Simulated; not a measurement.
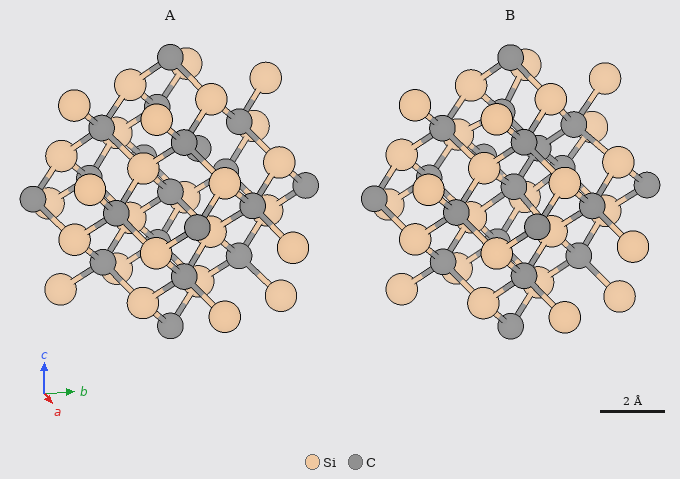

Two geometries of a defect cell of composition Si₃₁C₃₃ (cell charge +1), drawn at one scale. One is the start of a relaxation, the other its converged end. A ball-and-stick model of the atoms within 5.0 Å of the atom that moves most (axes of the cell of the calculation (origin shifted)), seen slightly off an axis.

Computed with DFT, PBEsol, PAW, plane waves. (plane-wave cutoff 420 eV; k-point mesh 1 × 1 × 1; mesh shifted by (0.25, 0.25, 0.25); collinear spin; atoms relaxed in a fixed cell; force threshold 0.03 eV/Å; at most 80 steps)

Which of the two is the end point?

Answer. Structure B is the relaxed one. After 5 geometry steps the energy has fallen by 2.271 eV per cell of the calculation. The largest force component goes from 2.3 to 0.0088 eV/Å. The largest move is that of a C atom, 0.23 Å along [−1 1 1]. By element the largest moves are C 0.23 Å, Si 0.09 Å. The cell stays as it was. Among the contacts that change: C–C 1.890 → 1.653 Å, C–C 1.895 → 1.677 Å, C–C 1.859 → 1.665 Å, C–Si 1.822 → 1.930 Å. Bond angles that change, for instance: C–Si–C 108.1° → 114.8°, Si–C–Si 110.6° → 104.3°, Si–C–Si 109.9° → 103.9°.

Limits of the set-up: the cell is charged, on a uniform background, and energies carry no finite-size correction.

Time and hardware: the PBEsol relaxation behind this (64 atoms in its input) took 42 s on 7 threads of Arm Neoverse V2. The command was `dft run in.yaml --threads 7 --pin off --max-ram 13300MiB --runs-dir r --events-out ev --progress --plain`. The host was shared, so the time is rough. The program was a development build.
